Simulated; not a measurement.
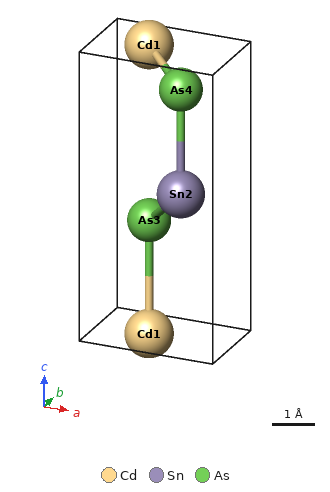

Fig. 1: The structure (ball-and-stick view of the cell of the calculation, seen slightly off an axis; atoms are numbered from 1 in the order of the input). An atom can appear more than once, as a periodic image. Near neighbours in the periodic cell (some may lie outside the picture): Cd has 4 As at 2.58 to 2.78 Å; Sn has 4 As at 2.56 to 2.73 Å; As has 1 Cd at 2.78 Å and 3 Sn at 2.73 Å; As has 3 Cd at 2.58 Å and 1 Sn at 2.56 Å.

Wannier-function calculation of CdSnAs2

CdSnAs2 (4 atoms in the cell), computed with maximally localised Wannier functions of PBE bands, plane waves, PAW, no spin polarisation.

The structure was built on a prototype by a generator; it need not be a known phase. The geometry comes from this level: r2SCAN. It belongs to a series of runs on one base structure; here: anion s p. Figures and captions count atoms from 1; the log counts them from 0 in places.

### What the program printed
```
scf.n_extra_bands = 6 over 32 filled bands (N_el = 64.0): the run solves 38 bands
Engine: dft, aarch64-unknown-linux-gnu
Pseudopotentials: kind: paw
Pseudopotential: Cd, paw, valence charge 20, recommended cutoff 420 eV (normal), Cd.paw
Pseudopotential: Sn, paw, valence charge 14, recommended cutoff 420 eV (normal), Sn.paw
Pseudopotential: As, paw, valence charge 15, recommended cutoff 420 eV (normal), As.paw
Functional definition: PBE
  parameter kappa = 0.804
  parameter beta = 0.06672455060314922
  exchange = pbe_x(kappa = kappa, mu = beta*pi^2/3)
  correlation = pbe_c(beta = beta)
Crystal: 4 atoms, lattice volume = 114.896 Å³
Basis set: ecut = 420 eV, 2249 PW (Γ)
Bands: 38, of which v1, the nominal top of the filled ones, is band 32 counted from 1 (31 counted from 0)
Symmetry: 6 space group operations
Space group: P3m1 (ITA 156), of the structure as read, at distance tolerance 4.9e-5 Å
k-points: 24 of 144 (time reversal used)
Non-local potential: Cd, projectors of the file, l = 0: 3, l = 1: 2, l = 2: 2, l = 3: 1
Non-local potential: Sn, projectors of the file, l = 0: 2, l = 1: 2, l = 2: 2, l = 3: 2
Non-local potential: As, projectors of the file, l = 0: 2, l = 1: 2, l = 2: 3, l = 3: 1
PAW form: soft (Blöchl's): semilocal exchange-correlation on the pseudo side does not see the compensation charge
PAW one-centre angular grid: Cd, 590 points (default); XC on 64 Gauss nodes
PAW one-centre angular grid: Sn, 590 points (default); XC on 64 Gauss nodes
PAW one-centre angular grid: As, 590 points (default); XC on 64 Gauss nodes
Initial density: superposition of atomic densities (neutral atoms: chi_scale 0, normalization atom), corrected by the library's trained network
Initial wavefunctions: pseudopotential atomic-orbital guess
Functional: x = pbe(κ = 0.804, μ = 0.2195149727645171), c = pbe(β = 0.06672455060314922)
SCF iter   1: F=—  HF=-23991.196320 eV  |F-HF|=—  |Δ(HF+E_count)|=         —  Δρ=2.51e-3  dr2=4.96e-2  ethr=1.77e-3  ⟨swp⟩=6.7  Hψ=3590  notcnv=0
preconditioner: auto → LDOS  [metal: Δε(μ)=0.136 eV  Ē_g=14.032 eV  σ=0.020 eV  W_gap=0.50  n_scr=34 (ndim 8)  ℏωp=20.8 eV  f_vac=0.130  D(μ)=0.70/eV (n_scr^D=2)  β→1.0]
SCF iter   2: F=—  HF=-23991.195227 eV  |F-HF|=—  |Δ(HF+E_count)|=   1.09e-3  Δρ=3.16e-3  dr2=6.12e-2  ethr=7.74e-5  ⟨swp⟩=3.0  Hψ=1707  notcnv=0  defer=32
SCF iter   3: F=—  HF=-23991.184002 eV  |F-HF|=—  |Δ(HF+E_count)|=   1.12e-2  Δρ=6.21e-4  dr2=1.61e-3  ethr=7.74e-5  ⟨swp⟩=3.2  Hψ=1329  notcnv=0  defer=31
SCF iter   4: F=—  HF=-23991.183684 eV  |F-HF|=—  |Δ(HF+E_count)|=   3.18e-4  Δρ=1.10e-4  dr2=5.44e-5  ethr=2.52e-6  ⟨swp⟩=2.2  Hψ=1803  notcnv=0  defer=31
SCF iter   5: F=—  HF=-23991.183662 eV  |F-HF|=—  |Δ(HF+E_count)|=   2.22e-5  Δρ=2.67e-5  dr2=1.41e-6  ethr=8.50e-8  ⟨swp⟩=2.0  Hψ=1555  notcnv=0  defer=31
SCF iter   6: F=—  HF=-23991.183662 eV  |F-HF|=—  |Δ(HF+E_count)|=   1.88e-8  Δρ=1.02e-5  dr2=2.37e-7  ethr=2.21e-9  ⟨swp⟩=2.0  Hψ=1556  notcnv=0  defer=31
SCF iter   7: F=-23991.183662 eV  HF=-23991.183662 eV  |F-HF|=3.30e-8  |Δ(HF+E_count)|=   9.98e-8  Δρ=4.64e-6  dr2=6.80e-8  ethr=1.56e-10  ⟨swp⟩=8.0  Hψ=2729  notcnv=0
SCF 1 converged in 7 iterations: F = -23991.183662 eV  dr2 = 6.80e-8
  greatest PAW one-centre occupation: 1.000 electrons in one spin orbital (limit 2), on the Cd atom at site 0 (counted from 0), in its partial waves of l = 0
```

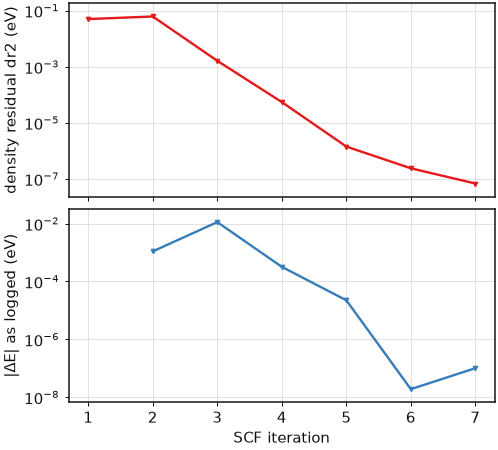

Fig. 2: Convergence of the self-consistent field: density residual dr2 and size of the energy change against the SCF iteration. The residual falls almost steadily, with no more than small rises.

```
NSCF: frozen V_eff on 93 k-points
NSCF: frozen V_eff on 26 k-points
the Wannier pass solved 26 of the 144 points of its mesh, and has the states at the others by symmetry: states obtained by the crystal's operations at points that were solved too leave a residual of 3.27e-13 eV (read by the count's bands and the next), within 5.56e-6 eV
NSCF: frozen V_eff on 26 k-points
the Wannier pass solved 26 of the 144 points of its mesh, and has the states at the others by symmetry: states obtained by the crystal's operations at points that were solved too leave a residual of 4.08e-13 eV (read by the count's bands and the next), within 5.56e-6 eV
SCF converged after 7 iterations
Free energy (F): -23991.183662 eV
Harris-Foulkes:  -23991.183662 eV  (|F-HF|=3.30e-8)
Internal energy: -23991.182230 eV  (E = F + TS)
E sigma→0 (E₀):  -23991.182946 eV
Entropy (-TS):   -0.001432 eV (-0.358 meV/atom)
Fermi energy:    8.330530 eV
--- Per-component energies (eV) ---
  E_band       = -1150.740050
  E_kinetic    = 897.184959
  E_local      = -9092.178398  (includes V_loc(G=0)·N_el)
  E_nonlocal   = -1340.522164
  E_hartree    = 4646.263658
  E_xc         = -716.816614
  E_vxc        = -475.107926  (∫ρ·V_xc dr)
  E_paw        = -11890.860639  (= ΣΔE_a)
  E_vpaw       = -432.643844  (= ΣTr[D̂ρ^β])
  E_aug_tail   = 0.000027  (compensation charges beyond the density's cutoff)
  E_ewald      = -6494.253060
  E_smearing   = -0.001432  (= −TS)
  E_closure    = 0.000000  (closes the sum)
  Σ components = -23991.183662   (vs F -23991.183662, Δ=0.00e0)
--- Band table (eV; the first three rows and the last of 24) ---
  k-point 0: bands = ["-94.0626", "-55.1457", "-55.1096", "-55.1096", "-27.6208", "-27.6208", "-27.5663", "-27.5663", "-27.5506", "-26.7795", "-26.7404", "-26.7404", "-26.6567", "-26.6567", "-13.7640", "-13.7640", "-13.7503", "-13.7104", "-13.7104", "-4.0896", "-2.7259", "-0.2773", "-0.2773", "0.0374", "0.0374", "0.1470", "1.7545", "6.4620", "6.4620", "6.7871", "7.7580", "8.4927", "8.4927", "9.3546", "10.7393", "10.7393", "11.9583", "14.1414"]
  k-point 1: bands = ["-94.0626", "-55.1457", "-55.1096", "-55.1096", "-27.6208", "-27.6208", "-27.5663", "-27.5663", "-27.5506", "-26.7795", "-26.7404", "-26.7404", "-26.6567", "-26.6567", "-13.7640", "-13.7640", "-13.7503", "-13.7104", "-13.7104", "-4.0290", "-2.8235", "-0.2774", "-0.2774", "-0.0738", "0.0369", "0.0369", "2.3706", "5.8682", "6.5136", "6.5136", "7.9203", "8.3659", "8.3659", "10.0236", "10.8293", "10.8293", "11.7242", "13.8605"]
  k-point 2: bands = ["-94.0626", "-55.1457", "-55.1096", "-55.1096", "-27.6208", "-27.6208", "-27.5663", "-27.5663", "-27.5506", "-26.7795", "-26.7404", "-26.7404", "-26.6567", "-26.6567", "-13.7640", "-13.7640", "-13.7503", "-13.7104", "-13.7104", "-3.9576", "-2.9326", "-0.2774", "-0.2774", "-0.2221", "0.0363", "0.0363", "3.1397", "4.9391", "6.5706", "6.5706", "8.0017", "8.2394", "8.2394", "10.3320", "10.9183", "10.9183", "12.2901", "13.2470"]
  k-point 23: bands = ["-94.0626", "-55.1457", "-55.1098", "-55.1097", "-27.6206", "-27.6205", "-27.5664", "-27.5663", "-27.5503", "-26.7793", "-26.7406", "-26.7404", "-26.6569", "-26.6567", "-13.7692", "-13.7532", "-13.7395", "-13.7149", "-13.7148", "-2.6804", "-2.6071", "-0.1327", "-0.1283", "-0.0529", "0.0147", "0.3143", "1.0835", "3.5642", "4.1426", "5.6034", "5.9647", "6.9336", "9.4485", "10.2320", "11.4404", "12.5150", "13.4824", "13.7266"]
Wannier search: line search 1 of at most 3000: gauge-dependent spread (as the search counts it) 5.3346157 Å², largest recent change 1.7e0 Å² and fall left 2.7e-2 Å² against conv_tol 1.0e-8 Å², 0 stops escaped
```

### File wannier.spreads.toml
```
omega_i_ang2 = 24.254164494902625
omega_d_ang2 = 0.07012382202671466
omega_od_ang2 = 1.5856737626387274
omega_total_ang2 = 25.909962079568068
least_projectability = 0.3097354181640898
b_vectors_match_mmn = true
n_iter = 29
converged = true
rejected_fitted_steps = 1

[[wannier]]
r = [2.8019474186959465, 1.617705096474327, 6.441474567438702]
spread = 2.8971005652028055

[[wannier]]
r = [2.1650484925587588, 0.5145637969654746, 6.44147456744147]
spread = 2.897100565380555

[[wannier]]
r = [1.5281495663259173, 1.617705096386711, 6.441474567474265]
spread = 2.897100565428694

[[wannier]]
r = [-0.0000000000064041376962389625, 2.499982659928112, 1.9534365448801898]
spread = 3.2268780110337296

[[wannier]]
r = [-0.7371144388599983, 2.07440944021437, 3.0542286843235114]
spread = 3.427046156935628

[[wannier]]
r = [0.7371144388763216, 2.074409440215998, 3.054228684317918]
spread = 3.427046156951759

[[wannier]]
r = [0.000000000000249179326970914, 3.3511290993232916, 3.0542286843116093]
spread = 3.427046157010416

[[wannier]]
r = [2.1650484924885722, 1.2499913299456646, 5.465093907127252]
spread = 3.710643901624657

[[curvature_check]]
after_line_search = 15
omega_tilde_before_ang2 = 3.187682009218
krylov_steps = 22
lowest_ritz_value_ang2 = -3.48594996614265
residual_ang2 = 1.4549306103979756e-14
settled = true
first_negative_step = 3
curvature_along_ang2 = -2.5785306312539102
angle_rad = 0.8071390393615929
omega_tilde_after_ang2 = 2.5476787834329544
outcome = "escaped"

[[curvature_check]]
after_line_search = 29
omega_tilde_before_ang2 = 1.655797584665442
krylov_steps = 27
lowest_ritz_value_ang2 = 3.0754660552304802
residual_ang2 = 3.8217211929565715e-8
settled = true
outcome = "no-negative-curvature"
```

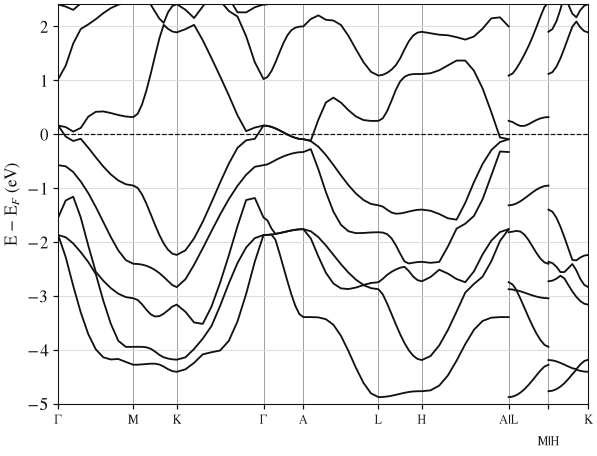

Fig. 3: Band structure along Γ–M–K–Γ–A–L–H–A|L–M|H–K, with energies from the Fermi level. Bands cross the Fermi level: a metal at this level of theory.

The run was set up as follows.

### Input file
```yaml
crystal:
  lattice:
    - [4.330096985, 0.0, 0.0]
    - [-2.1650484925, 3.7499739899, 0.0]
    - [0.0, 0.0, 7.0758528154]
  atoms:
    - { symbol: Cd, position: [0.3333333333, 0.6666666667, -0.0249435654] }
    - { symbol: Sn, position: [0.6666666667, 0.3333333333, 0.5226451696] }
    - { symbol: As, position: [0.3333333333, 0.6666666667, 0.3675737405] }
    - { symbol: As, position: [0.6666666667, 0.3333333333, 0.8847246554] }
kpoints:
  mp_grid: { grid: [6, 6, 4] }
  band_path:
    path:
      - [[0.0, 0.0, 0.0], [0.5, -2.073194542386e-18, -7.866658464638e-19], [0.3333333333333, 0.3333333333333, -1.295012091088e-35], [0.0, 0.0, 0.0], [-2.920124205108e-35, -3.897057867575e-35, 0.5], [0.5, -1.852059757058e-18, 0.5], [0.3333333333333, 0.3333333333333, 0.5], [-2.920124205108e-35, -3.897057867575e-35, 0.5]]
      - [[0.5, -1.852059757058e-18, 0.5], [0.5, -2.073194542386e-18, -7.866658464638e-19]]
      - [[0.3333333333333, 0.3333333333333, 0.5], [0.3333333333333, 0.3333333333333, -1.295012091088e-35]]
    npoints: 10
hamiltonian:
  xc: pbe
scf:
  occupations: { method: fermi_dirac, width: 0.02 }
  n_extra_bands: 6
output:
  forces: false
  stress: false
  eigenvalues: true
  wannier:
    kmesh: [6, 6, 4]
    projections: [{ species: As, l: s, shell: 4 }, { species: As, l: p, shell: 4 }]
    minimise: true
    write_hr: true
    conv_tol: 1.0e-08
    max_iter: 3000
```

### File wannier.win
```
! dft wannier90 interface
! projections by site (counted from 0) and shell: 2 4S, 3 4S, 2 4P, 3 4P
! states of the run's bands (counted from 1): 20-21, combinations of 27-33
! their least projectability: 0.3097
num_bands = 8
num_wann  = 8
num_iter  = 2000
conv_tol = 1e-8
conv_window = 5
guiding_centres = true
write_hr = true

begin unit_cell_cart
Ang
         4.33009698502286                      0.0                      0.0
        -2.16504849251143       3.7499739898802025                      0.0
                      0.0                      0.0             7.0758528154
end unit_cell_cart

begin atoms_frac
Cd       0.33333333333333326       0.6666666666666666            -0.0249435654
Sn        0.6666666666666666       0.3333333333333333             0.5226451696
As       0.33333333333333326       0.6666666666666666             0.3675737405
As        0.6666666666666666       0.3333333333333333             0.8847246554
end atoms_frac

mp_grid = 6 6 4
```

Launched with:
```bash
dft run input.yaml --threads 4 --pin off --max-ram 3686MiB --backend cpu --events-out ev --progress --plain --runs-dir out
```

### Results in brief

| quantity | value |
| --- | --- |
| outcome | converged |
| space group (tolerance 0.01 Å) | P3m1 (156) |
| electrons treated | 64 |
| free energy | −23991.1837 eV |
| total spread of the Wannier functions | 25.910 Å² |
| Fermi energy | 8.331 eV |
| band gap | none (metallic) |
| hardware | 4 threads of Arm Neoverse V2, 24 GiB of memory available, shared host |
| wall time | 12 s (CPU time 45 s) |
| peak memory | 0.58 GiB |
